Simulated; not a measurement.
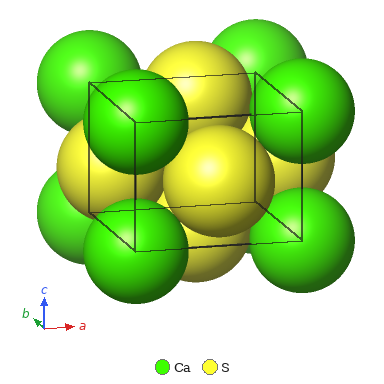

The image is a space-filling drawing of a crystal, viewed slightly off an axis. One conventional unit cell is framed, with atoms on its boundary repeated. Cell: a = 4.61 Å, b = 4.61 Å, c = 3.55 Å, α = 90.00°, β = 90.00°, γ = 90.00°.

The structure was taken from a structure type filled with these elements by a generator (whether the compound takes this form wasn't checked). Earlier steps of the study may have refined or changed the cell and positions. An electronic-structure calculation with the program was run on it.

Explain the picture.

Answer. The stoichiometry is CaS3. It belongs to space group P4/mmm (No. 123) and has a primitive tetragonal lattice. With Z = 1, the cell contains 1 Ca, 3 S. Every Ca atom has twelve S at about 2.9 to 3.3 Å as neighbours. S bonds to four Ca in a distorted square planar arrangement at about 2.9 to 3.3 Å.

Calculation details: unnamed code, DFT PBE, scalar-relativistic, plane waves, PAW; a basis cut at 420 eV, a 10×10×14 mesh of k-points, Gaussian smearing of 0.1 eV, no spin polarisation.

What does the calculation say: metal or gapped?

Answer. No gap: in this calculation bands cross the Fermi level.

What are the atomic charges by Bader's partition?

Answer. Ca +1.47 e; S -0.64 to -0.19 e.

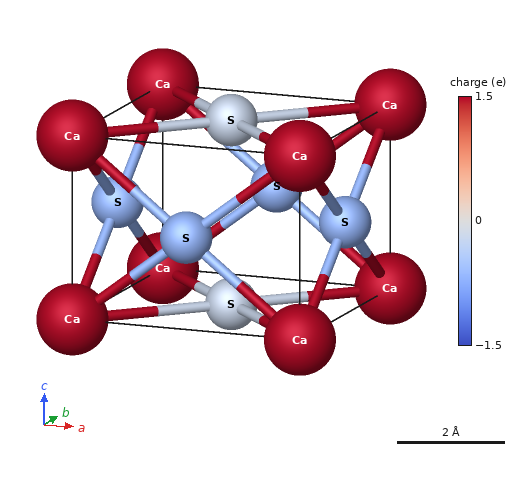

The atoms coloured by those charges. The run's cell of 4 atoms is drawn.

Is the structure relaxed at this level of theory?

Answer. Yes. All forces vanish to within 0.01 eV/Å. The pressure is 0.0 GPa, close to zero.

Run time: the PBE single point behind this (4 atoms in its input) needed 37 s of wall time on one thread of Intel Xeon 6975P-C (Granite Rapids). The command was `dft run input.yaml --threads 1 --pin off --max-ram 2048MiB --backend cpu --events-out ev --progress --plain --runs-dir out`. The host was shared, and the program was a development build.
